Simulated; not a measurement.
Geometry relaxation, with input and output: SiC (part 2 of 2)

Continued. System: SiC (12 atoms in the cell). Method: DFT PBE, scalar-relativistic, plane waves, PAW, no spin polarisation; cutoff 420 eV, 12×12×2 k-mesh, Gaussian smearing of 0.02 eV. The structure was built on a prototype by a generator; it need not be a known phase. It belongs to a series of runs on one base structure; here: stacking ABACAB.

Geometry of the input (Å; fractional positions):
```
3.0919  0.0000  0.0000
-1.5460  2.6777  0.0000
0.0000  0.0000  15.2229
Si 0.0000  0.0000  0.0000
C  0.0000  0.0000  0.1250
Si 0.3333  0.6667  0.1667
C  0.3333  0.6667  0.2917
Si 0.0000  0.0000  0.3333
C  0.0000  0.0000  0.4583
Si 0.6667  0.3333  0.5000
C  0.6667  0.3333  0.6250
Si 0.0000  0.0000  0.6667
C  0.0000  0.0000  0.7917
Si 0.3333  0.6667  0.8333
C  0.3333  0.6667  0.9583
```

```
basis re-selected at this cell: Δ(F+E_penalty+E_count) = +7.161e-5 eV, ΔP = -0.001 GPa vs the last step (what re-selecting the basis moved, of the pressure what is left beyond the Pulay correction that the steps carried, after the strain that the cell walked since its last selection, with what the two solves' SCF thresholds leave and, on support functions, any second-order correction that the steps lacked; it is no measure of the basis error at this ecutwfc). This SCF's stress stands 4.98e-3 GPa from its target on what of the cell is left free (relax.cell.stress_tol is 5.00e-2 GPa) and its largest allowed force component is 3.41e-4 eV/Å (relax.f_tol is 1.00e-2 eV/Å): within both
SCF converged after 8 iterations
Free energy (F): -5322.954660 eV
Harris-Foulkes:  -5322.954660 eV  (|F-HF|=9.09e-13)
Internal energy: -5322.954660 eV  (E = F + TS)
E sigma→0 (E₀):  -5322.954660 eV
Fermi energy:    10.531622 eV
--- Per-component energies (eV) ---
  E_band       = 165.204626
  E_kinetic    = 809.737745
  E_local      = -635.222555  (includes V_loc(G=0)·N_el)
  E_nonlocal   = 309.893219
  E_hartree    = 194.975587
  E_xc         = -631.565649
  E_vxc        = -654.334402  (∫ρ·V_xc dr)
  E_paw        = -3672.090816  (= ΣΔE_a)
  E_vpaw       = -54.820627  (= ΣTr[D̂ρ^β])
  E_aug_tail   = 0.000073  (compensation charges beyond the density's cutoff)
  E_ewald      = -1698.682263
  E_smearing   = -0.000000  (= −TS)
  E_closure    = 0.000000  (closes the sum)
  Σ components = -5322.954660   (vs F -5322.954660, Δ=0.00e0)
--- Forces (eV/Å), atoms counted from 1 ---
  atom   1  Si     0.00000000    -0.00000000     0.00013998
  atom   2  C     -0.00000000    -0.00000000    -0.00024171
  atom   3  Si    -0.00000000     0.00000000     0.00022619
  atom   4  C      0.00000000     0.00000000    -0.00011281
  atom   5  Si     0.00000000    -0.00000000    -0.00028556
  atom   6  C     -0.00000000     0.00000000    -0.00003903
  atom   7  Si     0.00000000    -0.00000000     0.00016740
  atom   8  C      0.00000000    -0.00000000     0.00021032
  atom   9  Si    -0.00000000     0.00000000    -0.00034134
  atom  10  C      0.00000000    -0.00000000     0.00001446
  atom  11  Si    -0.00000000     0.00000000     0.00028921
  atom  12  C      0.00000000     0.00000000    -0.00002687
  max |Σ_I F_I| component: 2.19e-7 eV/Å
--- Stress (GPa, compression-positive) ---
        0.001314       0.000000      -0.000000
        0.000000       0.001314      -0.000000
       -0.000000      -0.000000      -0.004980
  P = ⅓ Tr σ = -0.0008 GPa (-0.008 kbar)
--- Band table (eV; the first three rows and the last of 38) ---
  k-point 0: bands = ["-6.0061", "-5.4803", "-5.4633", "-3.9733", "-3.9582", "-2.4933", "0.8320", "3.1518", "3.1703", "6.9336", "6.9472", "8.1578", "8.1578", "8.4047", "8.4047", "8.4527", "8.4527", "9.0147", "9.0147", "9.0564", "9.0564", "9.3169", "9.3912", "9.3912", "14.2117", "14.6025", "14.7500", "15.4560", "15.7372", "15.9699", "16.0736", "16.0736", "16.3148", "16.3148", "16.4736", "16.4736"]
  k-point 1: bands = ["-5.8891", "-5.8529", "-4.8359", "-4.8119", "-3.0404", "-3.0072", "1.5621", "1.5983", "5.0151", "5.0418", "8.1994", "8.1994", "8.2620", "8.2620", "8.5691", "8.6005", "8.6700", "8.6700", "8.7654", "8.7654", "9.2650", "9.2650", "9.3158", "9.3158", "14.2490", "14.4436", "14.9849", "15.4281", "15.8864", "16.0019", "16.0914", "16.0914", "16.3172", "16.3172", "16.4196", "16.4196"]
  k-point 2: bands = ["-5.8869", "-5.3627", "-5.3456", "-3.8614", "-3.8462", "-2.3922", "0.9408", "3.2288", "3.2475", "6.8845", "6.9040", "7.4860", "7.7914", "7.8437", "7.9393", "8.2200", "8.2578", "8.5825", "8.6242", "8.9069", "8.9354", "8.9396", "9.2377", "9.3332", "14.5944", "14.9336", "15.0288", "15.5482", "15.6658", "15.8092", "16.0271", "16.2628", "16.3191", "16.3806", "16.5978", "16.6805"]
  k-point 37: bands = ["-1.5466", "-1.5167", "-1.5130", "-1.3977", "-1.3220", "-1.3043", "1.7357", "1.9074", "2.0982", "2.4823", "2.6914", "2.7247", "3.0713", "3.4729", "3.6103", "4.5709", "4.6156", "5.0727", "6.0759", "6.0882", "6.3287", "6.7998", "7.1120", "7.7049", "12.1808", "13.0082", "14.0430", "14.4550", "14.7403", "15.0924", "16.6313", "16.7998", "16.8422", "17.1584", "18.1670", "18.4558"]
--- Relaxed structure (5 steps of the walk, 4 accepted, 1 SCFs on fresh bases) ---
  F+E_penalty+E_count = -5322.95465985 eV   max|allowed force component| = 3.414e-4 eV/Å   (the final SCF, on the basis selected at the relaxed cell)
  cell:  # Å, volume = 125.9947 Å³
    - [3.0933518897637007, 0.0, -2.6463936557402138e-19]
    - [-1.5466759448818503, 2.6789213193799646, 1.3231968278701016e-19]
    - [-1.3029274204959568e-18, 1.9491841530274667e-34, 15.204173731688957]
  atoms:
    - { symbol: Si, position: [-1.2383959187341518e-17, -1.850371707520109e-17, -8.808469724511408e-5] }
    - { symbol: C, position: [-1.2229713019671295e-17, -1.850371707520109e-17, 0.1251941031948528] }
    - { symbol: Si, position: [0.3333333333333333, 0.6666666666666666, 0.1667833088356383] }
    - { symbol: C, position: [0.3333333333333333, 0.6666666666666666, 0.2920885219931584] }
    - { symbol: Si, position: [-1.2343301386455902e-17, -1.850371707520109e-17, 0.3333196306071996] }
    - { symbol: C, position: [-1.237023837624478e-17, -1.850371707520109e-17, 0.4582703503399308] }
    - { symbol: Si, position: [0.6666666666666667, 0.3333333333333333, 0.49991290370833236] }
    - { symbol: C, position: [0.6666666666666667, 0.3333333333333333, 0.6252605602400999] }
    - { symbol: Si, position: [-1.2463624982190076e-17, -1.850371707520109e-17, 0.6664328362571057] }
    - { symbol: C, position: [-1.2478439701009906e-17, -1.850371707520109e-17, 0.791405733254555] }
    - { symbol: Si, position: [0.3333333333333333, 0.6666666666666666, 0.8330497388888622] }
    - { symbol: C, position: [0.3333333333333333, 0.6666666666666666, 0.9583703973775092] }
--- Löwdin populations: 12 sites ---
  site symbol       q [e]
     0     Si      2.9371
     1      C      4.9847
     2     Si      2.9373
     3      C      4.9830
     4     Si      2.9384
     5      C      4.9720
     6     Si      2.9528
     7      C      4.9820
     8     Si      2.9394
     9      C      4.9713
    10     Si      2.9519
    11      C      4.9843
  spilling = 0.009704 (of n_electrons = 48.000000)
```

### File populations.tsv
```
# site	symbol	l	j	q
# orbitals = lowdin
# n_electrons = 48.000000
# spilling = 0.009704
0	Si	0_3S	-	0.915020
0	Si	1_3P	-	2.022088
1	C	0_2S	-	1.165901
1	C	1_2P	-	3.818770
2	Si	0_3S	-	0.915591
2	Si	1_3P	-	2.021753
3	C	0_2S	-	1.165470
3	C	1_2P	-	3.817534
4	Si	0_3S	-	0.913036
4	Si	1_3P	-	2.025380
5	C	0_2S	-	1.163801
5	C	1_2P	-	3.808180
6	Si	0_3S	-	0.917098
6	Si	1_3P	-	2.035698
7	C	0_2S	-	1.166138
7	C	1_2P	-	3.815843
8	Si	0_3S	-	0.912553
8	Si	1_3P	-	2.026823
9	C	0_2S	-	1.164032
9	C	1_2P	-	3.807281
10	Si	0_3S	-	0.917142
10	Si	1_3P	-	2.034730
11	C	0_2S	-	1.167023
11	C	1_2P	-	3.817311
```

### Trajectory as extended XYZ (Å, eV, eV/Å), 6 frames, from step=1 to step=6
```
12
Lattice="3.0919 0.0000 0.0000 -1.5460 2.6777 0.0000 0.0000 0.0000 15.2229" Properties=species:S:1:pos:R:3:forces:R:3 step=1 energy=-5322.95334 pressure_GPa=-0.07
Si    0.0000    0.0000    0.0000    0.0000   0.0000  -0.0357
C     0.0000    0.0000    1.9029    0.0000   0.0000   0.0291
Si    0.0000    1.7851    2.5371    0.0000   0.0000  -0.0208
C     0.0000    1.7851    4.4400    0.0000   0.0000   0.1169
Si    0.0000    0.0000    5.0743    0.0000   0.0000  -0.0418
C     0.0000    0.0000    6.9771    0.0000   0.0000  -0.0503
Si    1.5460    0.8926    7.6114    0.0000   0.0000  -0.0338
C     1.5460    0.8926    9.5143    0.0000   0.0000   0.1392
Si    0.0000    0.0000   10.1486    0.0000   0.0000  -0.0602
C     0.0000    0.0000   12.0514    0.0000   0.0000  -0.0498
Si    0.0000    1.7851   12.6857    0.0000   0.0000  -0.0380
C     0.0000    1.7851   14.5886    0.0000   0.0000   0.0452
12
Lattice="3.0947 0.0000 0.0000 -1.5473 2.6800 0.0000 0.0000 0.0000 15.1939" Properties=species:S:1:pos:R:3:forces:R:3 step=2 energy=-5322.95444 pressure_GPa=-0.04
Si    0.0000    0.0000   -0.0013    0.0000   0.0000  -0.0140
C     0.0000    0.0000    1.9021    0.0000   0.0000   0.0084
Si    0.0000    1.7867    2.5337    0.0000   0.0000  -0.0157
C     0.0000    1.7867    4.4369    0.0000   0.0000   0.0280
Si    0.0000    0.0000    5.0636    0.0000   0.0000   0.0137
C     0.0000    0.0000    6.9643    0.0000   0.0000  -0.0368
Si    1.5473    0.8933    7.5957    0.0000   0.0000  -0.0109
C     1.5473    0.8933    9.4992    0.0000   0.0000   0.0366
Si    0.0000    0.0000   10.1253    0.0000   0.0000   0.0089
C     0.0000    0.0000   12.0261    0.0000   0.0000  -0.0314
Si    0.0000    1.7867   12.6577    0.0000   0.0000  -0.0054
C     0.0000    1.7867   14.5614    0.0000   0.0000   0.0186
12
Lattice="3.0936 0.0000 0.0000 -1.5468 2.6791 0.0000 0.0000 0.0000 15.2026" Properties=species:S:1:pos:R:3:forces:R:3 step=3 energy=-5322.95470 pressure_GPa=-0.01
Si    0.0000    0.0000   -0.0011    0.0000   0.0000  -0.0115
C     0.0000    0.0000    1.9032    0.0000   0.0000   0.0091
Si    0.0000    1.7861    2.5358    0.0000   0.0000  -0.0143
C     0.0000    1.7861    4.4401    0.0000   0.0000   0.0126
Si    0.0000    0.0000    5.0672    0.0000   0.0000   0.0041
C     0.0000    0.0000    6.9673    0.0000   0.0000  -0.0091
Si    1.5468    0.8930    7.6002    0.0000   0.0000  -0.0095
C     1.5468    0.8930    9.5051    0.0000   0.0000   0.0154
Si    0.0000    0.0000   10.1314    0.0000   0.0000   0.0022
C     0.0000    0.0000   12.0317    0.0000   0.0000  -0.0066
Si    0.0000    1.7861   12.6647    0.0000   0.0000  -0.0053
C     0.0000    1.7861   14.5695    0.0000   0.0000   0.0129
12
Lattice="3.0932 0.0000 0.0000 -1.5466 2.6788 0.0000 0.0000 0.0000 15.2063" Properties=species:S:1:pos:R:3:forces:R:3 step=4 energy=-5322.95462 pressure_GPa=-0.00 accepted=F
Si    0.0000    0.0000   -0.0022    0.0000   0.0000   0.0332
C     0.0000    0.0000    1.9046    0.0000   0.0000  -0.0358
Si    0.0000    1.7858    2.5354    0.0000   0.0000   0.0312
C     0.0000    1.7858    4.4422    0.0000   0.0000  -0.0237
Si    0.0000    0.0000    5.0680    0.0000   0.0000   0.0230
C     0.0000    0.0000    6.9693    0.0000   0.0000  -0.0240
Si    1.5466    0.8929    7.6014    0.0000   0.0000   0.0161
C     1.5466    0.8929    9.5082    0.0000   0.0000  -0.0124
Si    0.0000    0.0000   10.1333    0.0000   0.0000   0.0195
C     0.0000    0.0000   12.0349    0.0000   0.0000  -0.0238
Si    0.0000    1.7858   12.6670    0.0000   0.0000   0.0233
C     0.0000    1.7858   14.5739    0.0000   0.0000  -0.0266
12
Lattice="3.0934 0.0000 0.0000 -1.5467 2.6789 0.0000 0.0000 0.0000 15.2042" Properties=species:S:1:pos:R:3:forces:R:3 step=5 energy=-5322.95473 pressure_GPa=0.00
Si    0.0000    0.0000   -0.0013    0.0000   0.0000   0.0001
C     0.0000    0.0000    1.9035    0.0000   0.0000  -0.0002
Si    0.0000    1.7859    2.5358    0.0000   0.0000   0.0002
C     0.0000    1.7859    4.4410    0.0000   0.0000  -0.0001
Si    0.0000    0.0000    5.0678    0.0000   0.0000  -0.0003
C     0.0000    0.0000    6.9676    0.0000   0.0000   0.0000
Si    1.5467    0.8930    7.6008    0.0000   0.0000   0.0001
C     1.5467    0.8930    9.5066    0.0000   0.0000   0.0002
Si    0.0000    0.0000   10.1326    0.0000   0.0000  -0.0004
C     0.0000    0.0000   12.0327    0.0000   0.0000   0.0001
Si    0.0000    1.7859   12.6658    0.0000   0.0000   0.0003
C     0.0000    1.7859   14.5712    0.0000   0.0000   0.0000
12
Lattice="3.0934 0.0000 0.0000 -1.5467 2.6789 0.0000 0.0000 0.0000 15.2042" Properties=species:S:1:pos:R:3:forces:R:3 step=6 energy=-5322.95466 pressure_GPa=-0.00
Si    0.0000    0.0000   -0.0013    0.0000   0.0000   0.0001
C     0.0000    0.0000    1.9035    0.0000   0.0000  -0.0002
Si    0.0000    1.7859    2.5358    0.0000   0.0000   0.0002
C     0.0000    1.7859    4.4410    0.0000   0.0000  -0.0001
Si    0.0000    0.0000    5.0678    0.0000   0.0000  -0.0003
C     0.0000    0.0000    6.9676    0.0000   0.0000   0.0000
Si    1.5467    0.8930    7.6008    0.0000   0.0000   0.0002
C     1.5467    0.8930    9.5066    0.0000   0.0000   0.0002
Si    0.0000    0.0000   10.1326    0.0000   0.0000  -0.0003
C     0.0000    0.0000   12.0327    0.0000   0.0000   0.0000
Si    0.0000    1.7859   12.6658    0.0000   0.0000   0.0003
C     0.0000    1.7859   14.5712    0.0000   0.0000   0.0000
```

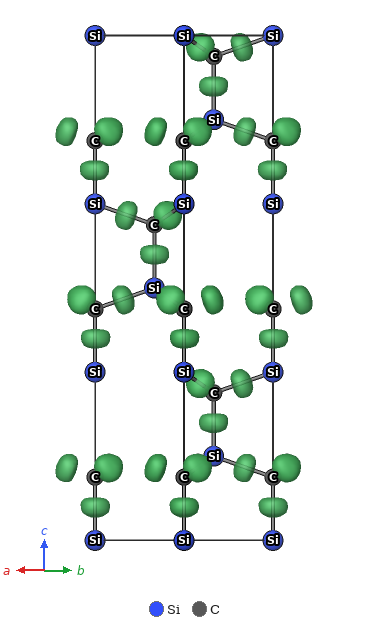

Figure 1. Isosurface of the ELF at 0.85 (green), seen along [110]. Core shells and regions of very low density are left out. Sticks mark near contacts. The outline is the cell set on symmetry axes. Values along some short contacts: Si–C (1.89 Å): the ELF peaks at about 0.95 between the atoms, which marks localised, shared-pair bonding. The plotted fields are those of the smooth pseudo-waves, so they aren't physical inside the PAW spheres.

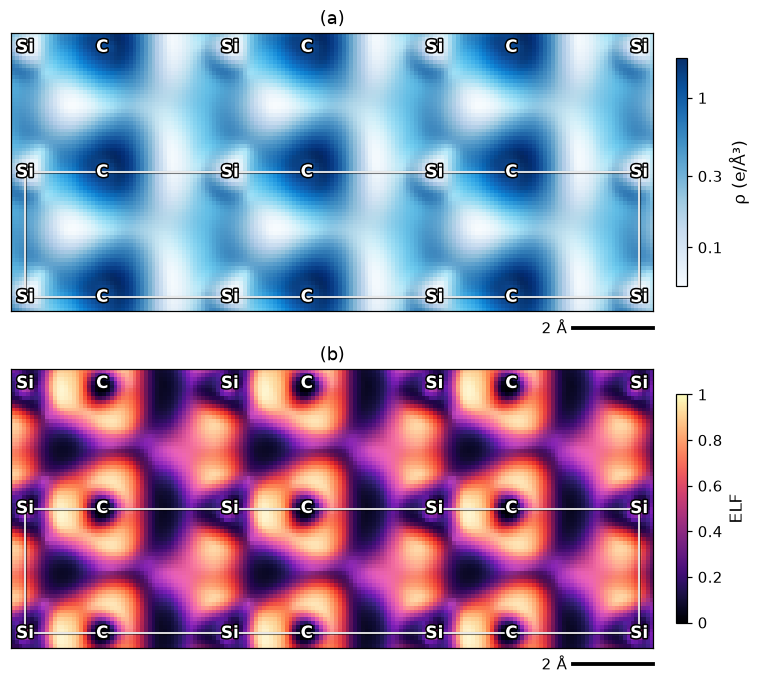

Figure 2. (a) valence charge density (pseudo); (b) ELF on the (11̄0) plane of the conventional cell. Atoms in the plane: Si and C. Si–C (1.90 Å): the density is about 0.86 e/Å³ at the midpoint; the ELF peaks at about 0.95 between the atoms, which marks a covalent bond. Away from the nuclei the density in this plane falls to 0.09 e/Å³ at its lowest.

### Key numbers

```csv
quantity,value
outcome,converged
space group (tolerance 0.01 Å),P3m1 (156)
electrons treated,48
free energy,−5322.9547 eV
Fermi energy,10.532 eV
gap on the k-point mesh,2.28 eV
pressure,0.00 GPa
final volume,125.99 Å³
largest force (length of the vector) at the end,under 0.001 eV/Å
final cell,"a = 3.093 Å, b = 3.093 Å, c = 15.204 Å, α = 90.00°, β = 90.00°, γ = 120.00°"
wall time,4.4 min
peak memory,0.46 GiB
```

Hardware: one thread of AMD EPYC (Zen 3). The host was shared with other jobs. The program was a development build.
